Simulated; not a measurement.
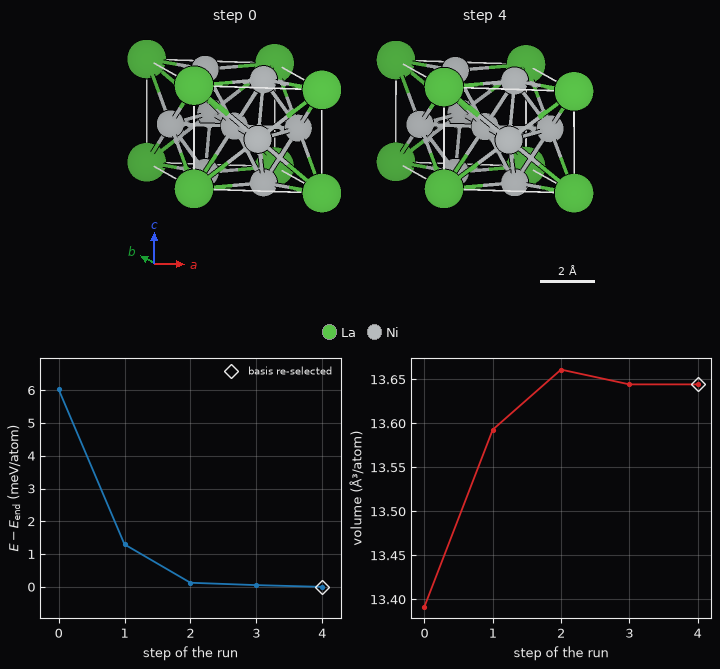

First and last geometry of a relaxation of solid LaNi5 (a generated structure, set up in P6/mmm), with the history of the run. The picture is a ball-and-stick view of the cell of the calculation, seen slightly off an axis.

Theory: DFT PBEsol, scalar-relativistic, plane waves, PAW. Set-up: plane-wave cutoff 420 eV; k-point mesh 9 × 9 × 8; occupations gaussian; smearing width 0.05 eV; no spin polarisation; cell and atoms relaxed; force threshold 0.01 eV/Å; at most 50 steps.

Q: Did the run converge, and what did it change?

A: It converged. The atoms keep their places relative to the cell (all moves are under 0.005 Å). Cell: a = b 4.841 → 4.921 Å (+1.7 %), c 3.960 → 3.904 Å (−1.4 %). Volume +1.9 %. Near-neighbour distances that change, for instance: La–Ni 2.795 → 2.841 Å, Ni–Ni 2.420 → 2.460 Å, La–Ni 3.127 → 3.141 Å, Ni–Ni 2.423 → 2.414 Å. The space group stays P6/mmm (No. 191). After 3 accepted moves (4 points after the start) the energy has fallen by 6.0 meV per atom. All forces vanish by symmetry, so only the cell relaxes. Pressure: 2.85 GPa at the start and 0.00 GPa at the end. At 1 point the geometry stayed and the basis and grid were re-selected for the new cell (energy shift of 0.1 meV per atom at most each time). The run took 16 s on 8 threads of Arm Neoverse V1 (shared host), peak memory 0.72 GiB.

Limits of the set-up: an element that often carries a moment was run without spin polarisation.
